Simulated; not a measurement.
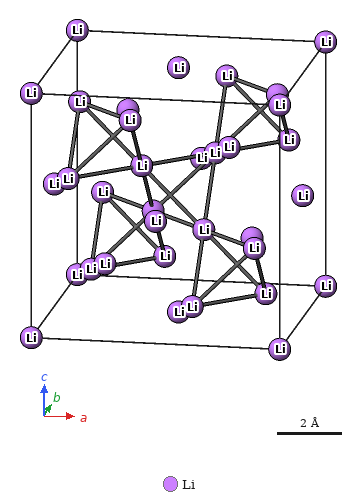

Lattice vibrations of crystalline Li (a generated structure), space group Fd-3m (No. 227), at the zone centre. Style: ball-and-stick. Shown: the conventional cell (4 times the calculation's cell), slightly off an axis. Lengths and directions refer to the drawn axes.

Method: DFT PBE, scalar-relativistic, plane waves, PAW.

The input:
```yaml
crystal:
  lattice:
    - [-2.8320271547, 2.8320271547, 4.0050873903]
    - [2.8320271547, -2.8320271547, 4.0050873903]
    - [2.8320271547, 2.8320271547, -4.0050873903]
  atoms:
    - { symbol: Li, position: [0.0, 0.0, 0.0] }
    - { symbol: Li, position: [0.75, 0.25, 0.5] }
    - { symbol: Li, position: [0.375, 0.625, 0.75] }
    - { symbol: Li, position: [0.375, 0.125, 0.75] }
    - { symbol: Li, position: [0.375, 0.625, 0.25] }
    - { symbol: Li, position: [0.875, 0.625, 0.25] }
basis:
  ecutwfc: 420
kpoints:
  mp_grid: { grid: [10, 10, 10] }
hamiltonian:
  xc: pbe
scf:
  occupations: { method: fermi_dirac, width: 0.15 }
output:
  eigenvalues: true
phonons:
  method: dfpt
  eigenvectors: true
```

Command:
```bash
dft run input.yaml --threads 1 --pin off --max-ram 2560MiB --backend cpu --events-out ev --progress --plain --runs-dir out
```

The frequencies depend somewhat on the k-mesh and the smearing.

### List the optical modes.

The calculation's cell holds 6 atoms, so there are 15 optical modes, in 6 levels. The optical modes span T₂u + 2T₁u + T₂g + E_u + A₂u. One level is unstable (imaginary frequency).

```
level  symmetry  frequency (cm⁻¹)         activity
    1       T₂u              105i           silent
    2       T₁u               186  infrared-active
    3       T₂g               198     Raman-active
    4       E_u               266           silent
    5       T₁u               331  infrared-active
    6       A₂u               453           silent
```

The crystal is a metal, so free carriers screen the infrared response.

The modes drawn as arrows (one member of each degenerate set):

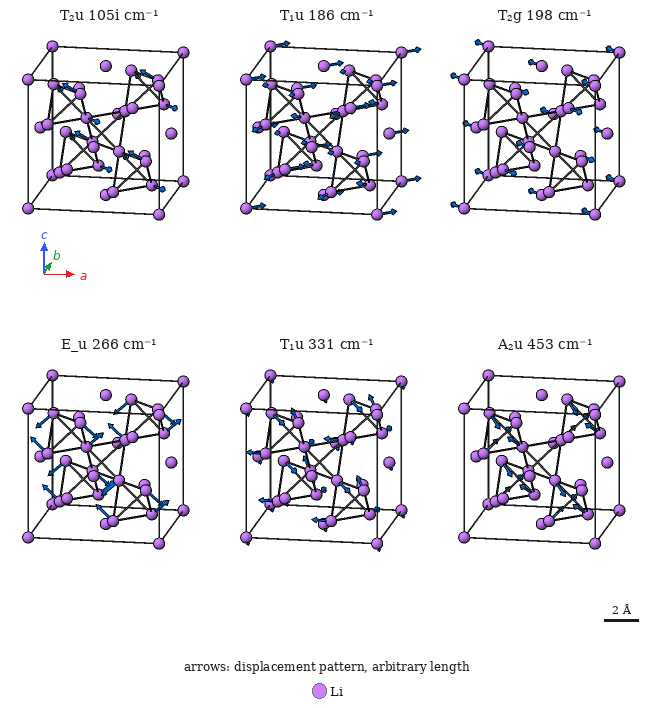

Timing: the PBE phonon run behind this took 1.8 min on one thread of Arm Neoverse V2, with a peak memory of 1.9 GiB. The host was shared with other jobs. The program was a development build.
